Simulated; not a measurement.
## Run report: Li2Se, molecular dynamics (part 4 of 4)

Li2Se (24 atoms in the cell); DFT, r2SCAN, plane waves, PAW; cutoff 500 eV, 2×2×2 k-mesh, Fermi–Dirac smearing of 0.112 eV. The structure was built on a prototype by a generator. The run did not end well. The geometry comes from this level: r2SCAN. It belongs to a series of runs on one base structure; here: npt_langevin at 1300 K.

Geometry of the input (Å; fractional positions):
```
0.0000  5.9870  5.9870
5.9870  0.0000  5.9870
5.9870  5.9870  0.0000
Se 0.0000  0.0000  0.0000
Li 0.1250  0.1250  0.1250
Li 0.3750  0.3750  0.3750
Se 0.0000  -0.0000  0.5000
Li 0.1250  0.1250  0.6250
Li 0.3750  0.3750  0.8750
Se 0.0000  0.5000  -0.0000
Li 0.1250  0.6250  0.1250
Li 0.3750  0.8750  0.3750
Se 0.0000  0.5000  0.5000
Li 0.1250  0.6250  0.6250
Li 0.3750  0.8750  0.8750
Se 0.5000  0.0000  -0.0000
Li 0.6250  0.1250  0.1250
Li 0.8750  0.3750  0.3750
Se 0.5000  0.0000  0.5000
Li 0.6250  0.1250  0.6250
Li 0.8750  0.3750  0.8750
Se 0.5000  0.5000  -0.0000
Li 0.6250  0.6250  0.1250
Li 0.8750  0.8750  0.3750
Se 0.5000  0.5000  0.5000
Li 0.6250  0.6250  0.6250
Li 0.8750  0.8750  0.8750
```

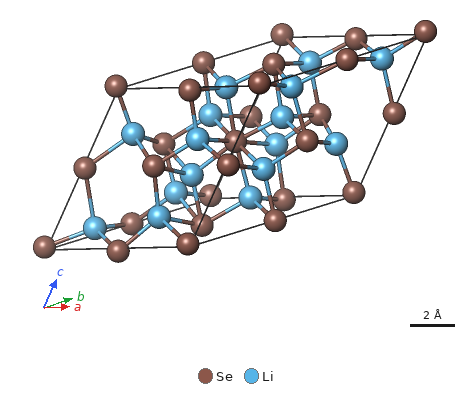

**Figure 1.** The geometry at step 21 of the log (ball-and-stick view of the cell of the calculation, seen at an oblique angle).

### Trajectory as extended XYZ, continued
```
24
Lattice="0.0000 5.9796 5.9796 5.9796 0.0000 5.9796 5.9796 5.9796 0.0000" Properties=species:S:1:pos:R:3:forces:R:3 step=16 time_fs=16.0 energy=-47139.72039 temperature=632.5 pressure_GPa=1.61
Se    0.0301    0.0605   -0.1075    0.0995  -0.0798   0.2509
Li    1.4584    1.2592    1.5957    0.2572   0.4751  -0.4180
Li    4.3832    4.3242    4.6316    0.3904   0.7931  -0.2280
Se    3.0743    3.0163    0.0584   -0.1706  -0.1192  -0.0007
Li    4.8441    4.5544    1.4898   -0.8917  -0.1668  -0.1999
Li    7.5054    7.5256    4.5187   -0.1548  -0.2815  -0.0340
Se    3.0427   -0.0100    3.0637   -0.0638   0.0434  -0.2021
Li    4.4766    1.8186    4.3555   -0.3180  -1.0545   0.5304
Li    7.5093    4.4994    7.6607    0.1117  -0.1627  -1.0506
Se    5.9934    2.8988    2.9443    0.1562   0.9001  -0.0535
Li    7.4397    4.6286    4.3627    0.1944  -0.4827   0.4486
Li   10.4789    7.4929    7.5648   -0.0622  -0.1602  -0.5615
Se   -0.1150    2.9965    3.0360    0.9395  -0.3761  -0.4479
Li    1.6517    4.3422    4.1421   -0.2101   0.2724   0.8320
Li    4.5937    7.2873    7.5940   -0.4557   0.3257  -0.5566
Se    3.0225    6.0307    2.9616   -0.0107  -0.5044  -0.2315
Li    4.4331    7.4320    4.3037   -0.0662   0.1623   0.9486
Li    7.4875   10.3046    7.2786   -0.2532   0.7782   0.4190
Se    2.8983    2.9997    6.0399    0.6800  -0.3575  -0.5955
Li    4.4982    4.4062    7.5641   -0.1222   0.3255  -0.2325
Li    7.3520    7.3582   10.2125    0.4340   0.1643   0.7123
Se    5.9776    5.9866    5.9226   -0.1139  -0.2929   0.1548
Li    7.3412    7.5588    7.3851    0.2811  -0.4968  -0.0621
Li   10.6394   10.4088   10.4509   -0.6513   0.2949   0.5778
24
Lattice="0.0000 5.9791 5.9791 5.9791 0.0000 5.9791 5.9791 5.9791 0.0000" Properties=species:S:1:pos:R:3:forces:R:3 step=17 time_fs=17.0 energy=-47139.59551 temperature=595.2 pressure_GPa=1.66
Se    0.0326    0.0650   -0.1132    0.0924  -0.0896   0.2767
Li    1.4515    1.2449    1.6029    0.2742   0.4953  -0.4292
Li    4.3799    4.3119    4.6431    0.4077   0.8535  -0.2525
Se    3.0770    3.0175    0.0632   -0.1688  -0.1193  -0.0040
Li    4.8566    4.5558    1.4856   -0.9307  -0.1628  -0.1936
Li    7.5043    7.5277    4.5157   -0.1500  -0.2963  -0.0177
Se    3.0479   -0.0122    3.0672   -0.0865   0.0559  -0.2036
Li    4.4782    1.8280    4.3507   -0.3469  -1.0966   0.5513
Li    7.5082    4.4959    7.6648    0.1243  -0.1545  -1.0810
Se    5.9920    2.8957    2.9406    0.1558   0.9479  -0.0570
Li    7.4358    4.6335    4.3581    0.2004  -0.4988   0.4591
Li   10.4785    7.4999    7.5638   -0.0794  -0.1877  -0.5746
Se   -0.1206    2.9963    3.0375    0.9879  -0.3585  -0.4665
Li    1.6558    4.3305    4.1332   -0.1946   0.3051   0.8426
Li    4.5924    7.2802    7.5947   -0.4642   0.3395  -0.5737
Se    3.0246    6.0327    2.9584   -0.0222  -0.5159  -0.2114
Li    4.4428    7.4379    4.2949   -0.1216   0.1191   0.9823
Li    7.4881   10.2996    7.2724   -0.2825   0.8116   0.4465
Se    2.8928    3.0004    6.0443    0.7114  -0.4109  -0.6354
Li    4.4948    4.4042    7.5675   -0.1221   0.3371  -0.2387
Li    7.3399    7.3551   10.2016    0.4840   0.1445   0.7244
Se    5.9765    5.9858    5.9187   -0.1212  -0.3013   0.1623
Li    7.3301    7.5551    7.3876    0.3162  -0.5074  -0.0875
Li   10.6413   10.4100   10.4558   -0.6636   0.2903   0.5811
24
Lattice="0.0000 5.9791 5.9791 5.9791 0.0000 5.9791 5.9791 5.9791 0.0000" Properties=species:S:1:pos:R:3:forces:R:3 step=18 time_fs=18.0 energy=-47139.47847 temperature=671.9 pressure_GPa=1.77
Se    0.0350    0.0702   -0.1195    0.0817  -0.1050   0.3082
Li    1.4420    1.2304    1.6089    0.2993   0.5165  -0.4298
Li    4.3763    4.3010    4.6557    0.4263   0.9101  -0.2795
Se    3.0799    3.0187    0.0679   -0.1668  -0.1171  -0.0066
Li    4.8686    4.5582    1.4805   -0.9711  -0.1627  -0.1826
Li    7.5052    7.5313    4.5125   -0.1482  -0.3150  -0.0009
Se    3.0530   -0.0141    3.0710   -0.1156   0.0657  -0.2049
Li    4.4809    1.8355    4.3477   -0.3738  -1.1289   0.5668
Li    7.5054    4.4934    7.6676    0.1406  -0.1470  -1.1025
Se    5.9907    2.8934    2.9371    0.1545   0.9879  -0.0545
Li    7.4312    4.6369    4.3543    0.2111  -0.5096   0.4659
Li   10.4782    7.5062    7.5614   -0.0960  -0.2100  -0.5781
Se   -0.1263    2.9963    3.0392    1.0310  -0.3312  -0.4796
Li    1.6593    4.3197    4.1262   -0.1776   0.3360   0.8430
Li    4.5901    7.2746    7.5978   -0.4689   0.3499  -0.5964
Se    3.0269    6.0352    2.9549   -0.0346  -0.5255  -0.1863
Li    4.4545    7.4450    4.2879   -0.1849   0.0702   1.0104
Li    7.4872   10.2946    7.2672   -0.3056   0.8403   0.4726
Se    2.8879    3.0013    6.0495    0.7353  -0.4645  -0.6717
Li    4.4909    4.3998    7.5711   -0.1231   0.3551  -0.2412
Li    7.3276    7.3502   10.1936    0.5368   0.1360   0.7224
Se    5.9759    5.9851    5.9151   -0.1304  -0.3053   0.1731
Li    7.3196    7.5501    7.3923    0.3521  -0.5140  -0.1154
Li   10.6432   10.4160   10.4635   -0.6723   0.2681   0.5673
24
Lattice="0.0000 5.9792 5.9792 5.9792 0.0000 5.9792 5.9792 5.9792 0.0000" Properties=species:S:1:pos:R:3:forces:R:3 step=19 time_fs=19.0 energy=-47139.36727 temperature=674.5 pressure_GPa=1.83
Se    0.0374    0.0760   -0.1263    0.0685  -0.1225   0.3442
Li    1.4332    1.2159    1.6133    0.3248   0.5400  -0.4232
Li    4.3722    4.2914    4.6680    0.4445   0.9629  -0.3070
Se    3.0826    3.0202    0.0727   -0.1628  -0.1139  -0.0077
Li    4.8809    4.5626    1.4744   -1.0146  -0.1702  -0.1633
Li    7.5084    7.5361    4.5102   -0.1520  -0.3365   0.0095
Se    3.0584   -0.0163    3.0744   -0.1489   0.0758  -0.2034
Li    4.4828    1.8429    4.3458   -0.3971  -1.1567   0.5748
Li    7.5005    4.4921    7.6682    0.1613  -0.1411  -1.1123
Se    5.9901    2.8911    2.9340    0.1436   1.0287  -0.0565
Li    7.4256    4.6403    4.3513    0.2263  -0.5198   0.4665
Li   10.4776    7.5120    7.5571   -0.1093  -0.2272  -0.5705
Se   -0.1317    2.9969    3.0408    1.0675  -0.3009  -0.4890
Li    1.6616    4.3099    4.1210   -0.1592   0.3665   0.8331
Li    4.5871    7.2688    7.6008   -0.4689   0.3637  -0.6175
Se    3.0288    6.0387    2.9510   -0.0479  -0.5358  -0.1573
Li    4.4667    7.4528    4.2832   -0.2512   0.0205   1.0296
Li    7.4838   10.2902    7.2617   -0.3202   0.8605   0.4974
Se    2.8828    3.0019    6.0550    0.7573  -0.5101  -0.7034
Li    4.4869    4.3950    7.5742   -0.1250   0.3727  -0.2395
Li    7.3129    7.3441   10.1863    0.5979   0.1305   0.7124
Se    5.9761    5.9846    5.9111   -0.1439  -0.3071   0.1869
Li    7.3104    7.5430    7.3985    0.3865  -0.5146  -0.1430
Li   10.6441   10.4241   10.4737   -0.6773   0.2344   0.5391
24
Lattice="0.0000 5.9794 5.9794 5.9794 0.0000 5.9794 5.9794 5.9794 0.0000" Properties=species:S:1:pos:R:3:forces:R:3 step=20 time_fs=20.0 energy=-47139.26594 temperature=660.5 pressure_GPa=1.86
Se    0.0400    0.0821   -0.1330    0.0549  -0.1393   0.3819
Li    1.4281    1.2033    1.6161    0.3428   0.5627  -0.4155
Li    4.3686    4.2846    4.6795    0.4590   1.0065  -0.3334
Se    3.0857    3.0219    0.0775   -0.1599  -0.1096  -0.0071
Li    4.8942    4.5674    1.4694   -1.0597  -0.1764  -0.1434
Li    7.5143    7.5398    4.5075   -0.1625  -0.3541   0.0174
Se    3.0642   -0.0187    3.0772   -0.1807   0.0879  -0.2015
Li    4.4826    1.8503    4.3450   -0.4104  -1.1774   0.5730
Li    7.4940    4.4927    7.6656    0.1834  -0.1384  -1.1103
Se    5.9899    2.8889    2.9311    0.1257   1.0681  -0.0614
Li    7.4209    4.6440    4.3483    0.2397  -0.5311   0.4633
Li   10.4776    7.5188    7.5505   -0.1200  -0.2457  -0.5526
Se   -0.1367    2.9980    3.0420    1.0975  -0.2695  -0.4977
Li    1.6631    4.3009    4.1156   -0.1413   0.3949   0.8182
Li    4.5843    7.2643    7.6024   -0.4667   0.3777  -0.6328
Se    3.0301    6.0425    2.9472   -0.0594  -0.5441  -0.1321
Li    4.4773    7.4606    4.2803   -0.3111  -0.0241   1.0401
Li    7.4793   10.2870    7.2536   -0.3351   0.8770   0.5250
Se    2.8780    3.0027    6.0607    0.7816  -0.5531  -0.7399
Li    4.4829    4.3913    7.5748   -0.1237   0.3860  -0.2288
Li    7.2967    7.3392   10.1784    0.6626   0.1188   0.7034
Se    5.9767    5.9845    5.9067   -0.1567  -0.3081   0.1999
Li    7.3036    7.5336    7.4055    0.4165  -0.5065  -0.1682
Li   10.6437   10.4324   10.4853   -0.6767   0.1975   0.5027
24
Lattice="0.0000 5.9794 5.9794 5.9794 0.0000 5.9794 5.9794 5.9794 0.0000" Properties=species:S:1:pos:R:3:forces:R:3 step=21 time_fs=21.0 energy=-47139.17698 temperature=616.3 pressure_GPa=1.87
Se    0.0426    0.0877   -0.1390    0.0417  -0.1544   0.4208
Li    1.4254    1.1916    1.6176    0.3547   0.5846  -0.4069
Li    4.3651    4.2806    4.6904    0.4707   1.0395  -0.3576
Se    3.0892    3.0234    0.0819   -0.1588  -0.1062  -0.0049
Li    4.9085    4.5715    1.4643   -1.1055  -0.1811  -0.1218
Li    7.5205    7.5422    4.5034   -0.1748  -0.3651   0.0282
Se    3.0702   -0.0205    3.0798   -0.2143   0.0972  -0.1979
Li    4.4808    1.8563    4.3468   -0.4105  -1.1860   0.5604
Li    7.4876    4.4922    7.6597    0.2031  -0.1338  -1.0983
Se    5.9901    2.8874    2.9286    0.1018   1.0963  -0.0581
Li    7.4151    4.6473    4.3454    0.2549  -0.5404   0.4563
Li   10.4771    7.5254    7.5434   -0.1260  -0.2644  -0.5295
Se   -0.1414    2.9995    3.0429    1.1223  -0.2370  -0.5041
Li    1.6660    4.2925    4.1093   -0.1297   0.4180   0.8015
Li    4.5811    7.2614    7.6034   -0.4613   0.3887  -0.6449
Se    3.0310    6.0462    2.9433   -0.0689  -0.5512  -0.1097
Li    4.4863    7.4685    4.2791   -0.3644  -0.0653   1.0438
Li    7.4754   10.2835    7.2466   -0.3541   0.8954   0.5531
Se    2.8737    3.0040    6.0671    0.8057  -0.5991  -0.7871
Li    4.4764    4.3865    7.5742   -0.1143   0.4013  -0.2116
Li    7.2806    7.3336   10.1715    0.7241   0.1099   0.6882
Se    5.9774    5.9847    5.9023   -0.1703  -0.3085   0.2120
Li    7.2978    7.5233    7.4126    0.4425  -0.4956  -0.1906
Li   10.6412   10.4409   10.4977   -0.6683   0.1571   0.4590
24
Lattice="0.0000 5.9791 5.9791 5.9791 0.0000 5.9791 5.9791 5.9791 0.0000" Properties=species:S:1:pos:R:3:forces:R:3 step=22 time_fs=22.0 energy=-47139.09825 temperature=633.9 pressure_GPa=1.93
Se    0.0447    0.0928   -0.1449    0.0274  -0.1715   0.4632
Li    1.4238    1.1813    1.6175    0.3642   0.6038  -0.3966
Li    4.3614    4.2778    4.7014    0.4794   1.0654  -0.3823
Se    3.0923    3.0245    0.0863   -0.1575  -0.1053  -0.0019
Li    4.9225    4.5744    1.4595   -1.1511  -0.1833  -0.1005
Li    7.5270    7.5443    4.4987   -0.1876  -0.3752   0.0371
Se    3.0762   -0.0227    3.0818   -0.2500   0.1088  -0.1954
Li    4.4793    1.8605    4.3492   -0.4079  -1.1887   0.5447
Li    7.4812    4.4905    7.6508    0.2229  -0.1277  -1.0744
Se    5.9903    2.8863    2.9265    0.0781   1.1124  -0.0510
Li    7.4072    4.6499    4.3411    0.2721  -0.5464   0.4479
Li   10.4750    7.5312    7.5359   -0.1277  -0.2820  -0.5039
Se   -0.1460    3.0014    3.0434    1.1476  -0.2053  -0.5074
Li    1.6686    4.2853    4.1045   -0.1231   0.4385   0.7782
Li    4.5784    7.2582    7.6016   -0.4586   0.4007  -0.6472
Se    3.0318    6.0495    2.9394   -0.0768  -0.5612  -0.0890
Li    4.4954    7.4762    4.2790   -0.4171  -0.1066   1.0420
Li    7.4708   10.2795    7.2419   -0.3681   0.9122   0.5769
Se    2.8689    3.0051    6.0740    0.8296  -0.6406  -0.8369
Li    4.4704    4.3808    7.5726   -0.1063   0.4183  -0.1918
Li    7.2655    7.3250   10.1650    0.7774   0.1117   0.6646
Se    5.9777    5.9848    5.8979   -0.1812  -0.3103   0.2204
Li    7.2913    7.5131    7.4183    0.4677  -0.4842  -0.2080
Li   10.6351   10.4483   10.5105   -0.6533   0.1166   0.4110
24
Lattice="0.0000 5.9787 5.9787 5.9787 0.0000 5.9787 5.9787 5.9787 0.0000" Properties=species:S:1:pos:R:3:forces:R:3 step=23 time_fs=23.0 energy=-47139.03143 temperature=581.2 pressure_GPa=1.93
Se    0.0461    0.0978   -0.1507    0.0101  -0.1930   0.5041
Li    1.4223    1.1717    1.6161    0.3743   0.6236  -0.3827
Li    4.3569    4.2761    4.7126    0.4869   1.0809  -0.4076
Se    3.0947    3.0251    0.0908   -0.1564  -0.1050   0.0002
Li    4.9348    4.5768    1.4548   -1.1923  -0.1849  -0.0794
Li    7.5341    7.5471    4.4931   -0.2030  -0.3867   0.0449
Se    3.0826   -0.0255    3.0832   -0.2891   0.1235  -0.1959
Li    4.4772    1.8612    4.3501   -0.4015  -1.1780   0.5302
Li    7.4753    4.4902    7.6393    0.2414  -0.1262  -1.0392
Se    5.9901    2.8858    2.9246    0.0587   1.1178  -0.0371
Li    7.3996    4.6510    4.3360    0.2863  -0.5489   0.4408
Li   10.4714    7.5374    7.5283   -0.1263  -0.2986  -0.4762
Se   -0.1504    3.0033    3.0437    1.1691  -0.1787  -0.5045
Li    1.6690    4.2794    4.1021   -0.1168   0.4593   0.7480
Li    4.5776    7.2548    7.5993   -0.4620   0.4125  -0.6465
Se    3.0326    6.0530    2.9360   -0.0884  -0.5779  -0.0733
Li    4.5027    7.4820    4.2799   -0.4586  -0.1370   1.0362
Li    7.4664   10.2764    7.2373   -0.3824   0.9264   0.6013
Se    2.8637    3.0061    6.0807    0.8549  -0.6820  -0.8862
Li    4.4667    4.3755    7.5711   -0.1032   0.4341  -0.1754
Li    7.2523    7.3143   10.1587    0.8194   0.1260   0.6340
Se    5.9775    5.9849    5.8936   -0.1873  -0.3147   0.2237
Li    7.2830    7.5025    7.4230    0.4968  -0.4669  -0.2227
Li   10.6254   10.4553   10.5229   -0.6308   0.0745   0.3632
24
Lattice="0.0000 5.9787 5.9787 5.9787 0.0000 5.9787 5.9787 5.9787 0.0000" Properties=species:S:1:pos:R:3:forces:R:3 step=24 time_fs=24.0 energy=-47138.98405 temperature=584.8 pressure_GPa=1.96
Se    0.0467    0.1029   -0.1565   -0.0096  -0.2176   0.5507
Li    1.4210    1.1632    1.6144    0.3820   0.6417  -0.3678
Li    4.3531    4.2766    4.7230    0.4899   1.0840  -0.4289
Se    3.0968    3.0254    0.0956   -0.1566  -0.1050   0.0006
Li    4.9455    4.5789    1.4499   -1.2261  -0.1853  -0.0585
Li    7.5420    7.5513    4.4874   -0.2221  -0.4009   0.0534
Se    3.0892   -0.0288    3.0845   -0.3337   0.1397  -0.1956
Li    4.4737    1.8592    4.3521   -0.3839  -1.1530   0.5102
Li    7.4710    4.4905    7.6265    0.2561  -0.1252  -0.9957
Se    5.9900    2.8865    2.9231    0.0377   1.1095  -0.0113
Li    7.3928    4.6501    4.3324    0.3000  -0.5454   0.4312
Li   10.4688    7.5443    7.5220   -0.1253  -0.3130  -0.4490
Se   -0.1546    3.0059    3.0446    1.1822  -0.1600  -0.4997
Li    1.6687    4.2734    4.1008   -0.1098   0.4815   0.7153
Li    4.5771    7.2524    7.5974   -0.4648   0.4236  -0.6434
Se    3.0334    6.0571    2.9335   -0.1026  -0.5972  -0.0631
Li    4.5061    7.4879    4.2821   -0.4838  -0.1572   1.0259
Li    7.4634   10.2769    7.2340   -0.3940   0.9323   0.6219
Se    2.8584    3.0074    6.0875    0.8784  -0.7168  -0.9296
Li    4.4635    4.3727    7.5713   -0.0981   0.4422  -0.1636
Li    7.2415    7.3036   10.1556    0.8515   0.1516   0.5921
Se    5.9775    5.9853    5.8898   -0.1922  -0.3166   0.2265
Li    7.2736    7.4928    7.4288    0.5288  -0.4466  -0.2383
Li   10.6149   10.4628   10.5357   -0.6040   0.0339   0.3171
24
Lattice="0.0000 5.9791 5.9791 5.9791 0.0000 5.9791 5.9791 5.9791 0.0000" Properties=species:S:1:pos:R:3:forces:R:3 step=25 time_fs=25.0 energy=-47138.95271 temperature=609.7 pressure_GPa=1.98
Se    0.0462    0.1085   -0.1627   -0.0295  -0.2465   0.5996
Li    1.4209    1.1560    1.6113    0.3882   0.6581  -0.3502
Li    4.3514    4.2796    4.7330    0.4816   1.0731  -0.4488
Se    3.0992    3.0265    0.1008   -0.1584  -0.1090   0.0001
Li    4.9554    4.5824    1.4443   -1.2562  -0.1900  -0.0316
Li    7.5497    7.5550    4.4820   -0.2382  -0.4127   0.0617
Se    3.0958   -0.0323    3.0859   -0.3774   0.1576  -0.1977
Li    4.4712    1.8553    4.3574   -0.3624  -1.1177   0.4803
Li    7.4678    4.4904    7.6129    0.2690  -0.1227  -0.9458
Se    5.9905    2.8876    2.9220    0.0056   1.0989   0.0143
Li    7.3875    4.6481    4.3293    0.3118  -0.5394   0.4205
Li   10.4678    7.5501    7.5147   -0.1253  -0.3202  -0.4153
Se   -0.1583    3.0084    3.0461    1.1880  -0.1423  -0.5075
Li    1.6677    4.2663    4.0999   -0.0964   0.5066   0.6824
Li    4.5765    7.2503    7.5932   -0.4676   0.4386  -0.6277
Se    3.0340    6.0616    2.9313   -0.1157  -0.6143  -0.0510
Li    4.5092    7.4955    4.2856   -0.5093  -0.1810   1.0099
Li    7.4605   10.2797    7.2317   -0.3972   0.9287   0.6370
Se    2.8533    3.0086    6.0944    0.8974  -0.7404  -0.9698
Li    4.4606    4.3736    7.5705   -0.0892   0.4366  -0.1461
Li    7.2307    7.2941   10.1536    0.8861   0.1754   0.5449
Se    5.9777    5.9854    5.8867   -0.1932  -0.3163   0.2274
Li    7.2642    7.4834    7.4363    0.5633  -0.4253  -0.2564
Li   10.6041   10.4677   10.5500   -0.5749   0.0043   0.2698
24
Lattice="0.0000 5.9796 5.9796 5.9796 0.0000 5.9796 5.9796 5.9796 0.0000" Properties=species:S:1:pos:R:3:forces:R:3 step=26 time_fs=26.0 energy=-47138.93135 temperature=670.0 pressure_GPa=2.03
Se    0.0451    0.1140   -0.1689   -0.0472  -0.2769   0.6417
Li    1.4210    1.1474    1.6065    0.3963   0.6772  -0.3267
Li    4.3523    4.2853    4.7431    0.4619   1.0453  -0.4688
Se    3.1019    3.0278    0.1064   -0.1619  -0.1167  -0.0012
Li    4.9643    4.5888    1.4382   -1.2832  -0.2049   0.0039
Li    7.5555    7.5597    4.4759   -0.2496  -0.4259   0.0698
Se    3.1025   -0.0361    3.0877   -0.4244   0.1745  -0.1990
Li    4.4688    1.8485    4.3650   -0.3360  -1.0681   0.4401
Li    7.4651    4.4902    7.5986    0.2801  -0.1214  -0.8897
Se    5.9913    2.8892    2.9207   -0.0388   1.0837   0.0410
Li    7.3825    4.6448    4.3274    0.3249  -0.5315   0.4071
Li   10.4669    7.5540    7.5044   -0.1220  -0.3192  -0.3707
Se   -0.1616    3.0103    3.0480    1.1845  -0.1237  -0.5271
Li    1.6650    4.2584    4.1008   -0.0766   0.5359   0.6451
Li    4.5746    7.2464    7.5867   -0.4653   0.4626  -0.6024
Se    3.0346    6.0666    2.9286   -0.1280  -0.6326  -0.0354
Li    4.5133    7.5028    4.2901   -0.5375  -0.2049   0.9879
Li    7.4580   10.2814    7.2302   -0.4033   0.9247   0.6539
Se    2.8489    3.0093    6.1017    0.9182  -0.7583  -1.0178
Li    4.4561    4.3762    7.5690   -0.0725   0.4203  -0.1211
Li    7.2196    7.2839   10.1502    0.9196   0.1994   0.4973
Se    5.9775    5.9851    5.8840   -0.1886  -0.3129   0.2288
Li    7.2563    7.4748    7.4448    0.5931  -0.4073  -0.2767
Li   10.5923   10.4698   10.5655   -0.5437  -0.0189   0.2197
```

Time and hardware: the r2SCAN dynamics run behind this (24 atoms in its input) was stopped at its time limit after 7.6 min of wall time on 4 threads of Arm Neoverse V1, with a peak memory of 2.8 GiB. The command was `dft run input.yaml --threads 4 --pin off --max-ram 3686MiB --backend cpu --events-out ev --progress --plain --runs-dir out`. The host was shared with other jobs. The program was a development build.
